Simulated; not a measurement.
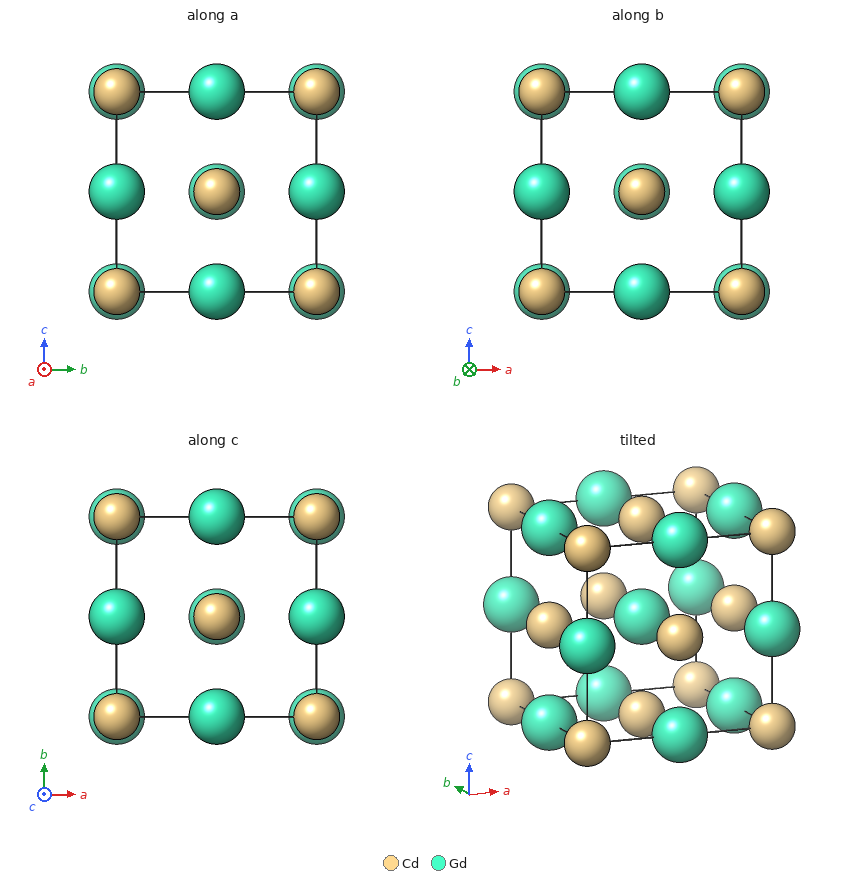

View along the a axis, along the b axis, along the c axis and slightly off an axis, drawn as a spheres-only model. The conventional unit cell is outlined; an atom on or near a face, edge or corner is repeated at each equivalent position.

Lattice parameters: a = 5.6542 Å, b = 5.6542 Å, c = 5.6542 Å, α = 90.000°, β = 90.000°, γ = 90.000°.

Question: Reconstruct the structure as a CIF in P1 with every atom of the cell.

Answer:
```cif
data_structure
_symmetry_space_group_name_H-M 'P 1'
_symmetry_Int_Tables_number 1
_cell_length_a 5.6542
_cell_length_b 5.6542
_cell_length_c 5.6542
_cell_angle_alpha 90.000
_cell_angle_beta 90.000
_cell_angle_gamma 90.000
_cell_volume 180.77
loop_
_atom_site_label
_atom_site_type_symbol
_atom_site_fract_x
_atom_site_fract_y
_atom_site_fract_z
_atom_site_occupancy
Cd1 Cd 0.0000 0.0000 0.0000 1
Gd1 Gd 0.0000 0.5000 0.0000 1
Cd2 Cd 0.0000 0.5000 0.5000 1
Gd2 Gd 0.0000 0.0000 0.5000 1
Cd3 Cd 0.5000 0.0000 0.5000 1
Gd3 Gd 0.5000 0.5000 0.5000 1
Cd4 Cd 0.5000 0.5000 0.0000 1
Gd4 Gd 0.5000 0.0000 0.0000 1
```

Provenance: a generated cell, made by putting these elements into a known structure type (the compound may or may not exist in this form); not relaxed. It was run through an electronic-structure code as a DFT input.

At this level of theory the cell isn't at rest (compressed, at 27 GPa), so its distances can differ from those at equilibrium, the more so the softer the solid.

Time and hardware: the run behind this (4 atoms in its input) needed 2 min (wall time) on one thread (processor not recorded). The program was a development build.
